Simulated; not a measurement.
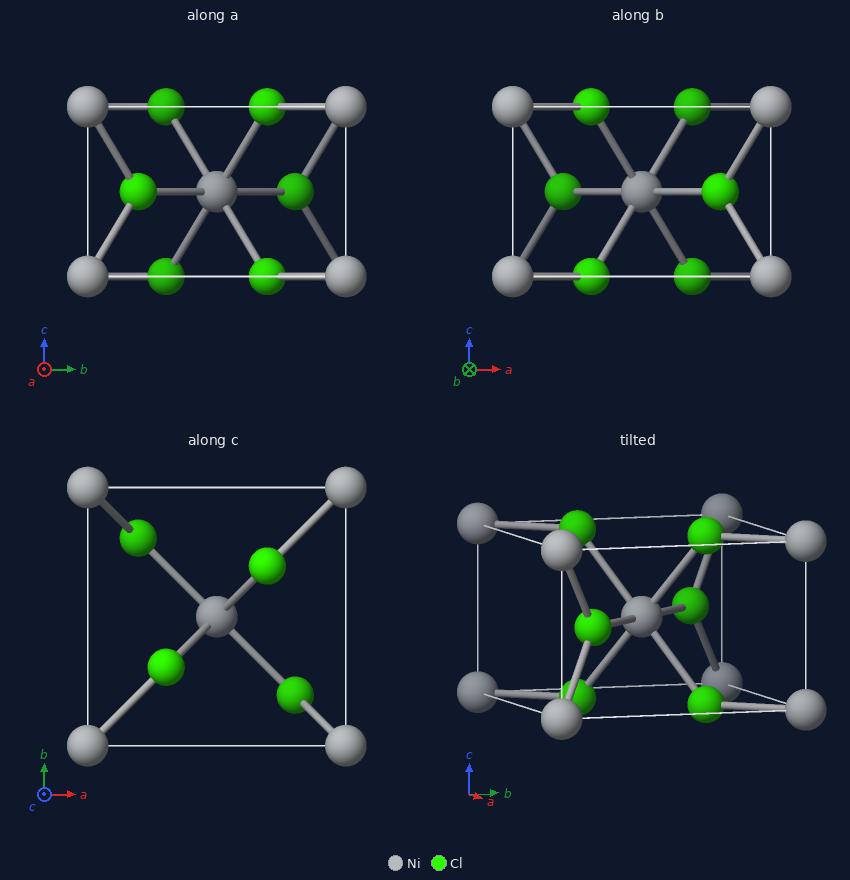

Crystal structure, ball-and-stick style, seen along the a axis, along the b axis, along the c axis and slightly off an axis. The wireframe shows the conventional unit cell.

Lattice parameters: a = 5.710 Å, b = 5.710 Å, c = 3.753 Å, α = 90.00°, β = 90.00°, γ = 90.00°.

### Transcribe the picture into a table of Wyckoff sites, with free fractional coordinates to two decimals.

Space group P4_2/mnm (No. 136).
```
atom  site     x     y     z
  Ni    2a  0.00  0.00  0.00
  Cl    4f  0.30  0.30  0.00
```

This is a generated cell, made by putting these elements into a known structure type (the compound may or may not exist in this form), not relaxed. A calculation with the program used it as input.

At this level of theory the cell isn't at rest (stretched, at -8 GPa), so its distances can differ from those at equilibrium, the more so the softer the solid.

The run behind this (6 atoms in its input) took 46 s (wall time) on one thread (processor not recorded). The program was a development build.
